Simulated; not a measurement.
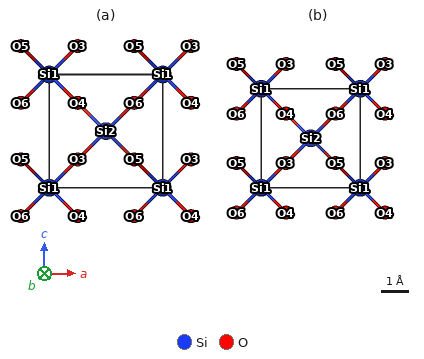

The structure of a crystal of SiO2 (built on the cuprite_224 type) (coarse preliminary run) before (left) and after (right) a relaxation, at one scale.

The picture is a ball-and-stick view of the cell of the calculation, seen along the b axis.

Case: anti-cuprite type (Pn-3m, No. 224).

Computed with DFT r2SCAN, scalar-relativistic, plane waves, PAW. (plane-wave cutoff 500 eV; k-point mesh 4 × 4 × 4; occupations gaussian; smearing width 0.1 eV; no spin polarisation; cell and atoms relaxed; force threshold 0.04 eV/Å; at most 70 steps)

### Describe what moved and what it gained.

The energy falls by 1042 meV per atom in 4 accepted moves (5 points after the start). All forces vanish by symmetry, so only the cell relaxes. The pressure goes from −51.97 to 0.02 GPa. At 1 point the geometry stayed and the basis and grid were re-selected for the new cell (energy shift of 2.9 meV per atom at most each time). The atoms keep their places relative to the cell (all moves are under 0.005 Å). The volume changes by −33.3 %, with a = b = c 4.319 → 3.774 Å (−12.6 %). Some distances before and after: Si1–O3 1.870 → 1.634 Å. The space group stays Pn-3m (No. 224). The run took 13 s on 1 thread of Intel(R) Xeon(R) Platinum 8488C (Sapphire Rapids), with other jobs on the host, peak memory 0.5 GiB.
